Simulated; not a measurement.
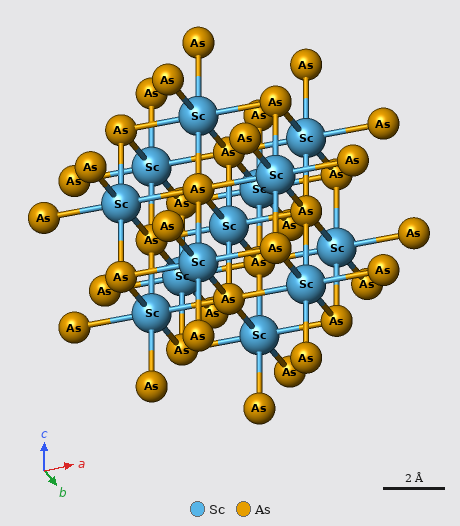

Reference structure: solid ScAs (built on the rocksalt type). A ball-and-stick model of the conventional cell (4 times the calculation's cell), seen from a free direction. Lengths and directions refer to the drawn axes.

All numbers below come from DFT PBE, scalar-relativistic, plane waves, PAW. Set-up: plane-wave cutoff 420 eV; k-point mesh 10 × 10 × 10; occupations gaussian; smearing width 0.05 eV; no spin polarisation.

The variant: The cell is strained by +1.0 % along [1 1 0], −1.0 % along [1 −1 0], none along the third axis (volume 0.0 %), the atoms keeping their fractional coordinates. No relaxation follows.

What is the effect?

Answer. The energy changes by less than 1 meV per atom. The pressure goes from 0.0 to 0.0 GPa. The principal stresses (compression positive) are 0.7 GPa along [1 −1 0], −0.7 GPa along [1 1 0], none along the third axis. All forces vanish by symmetry. The space group (tolerance 0.01 Å) goes from Fm-3m (No. 225) to Immm (No. 71).

Wall time of the runs with 2 atoms in the input: PBE single point, 2 s on 2 threads of Arm Neoverse V1; PBE elastic-constant run, 21 s on 2 threads (processor not recorded). This isn't a like-for-like benchmark. Some hosts were shared, and the program was a development build.
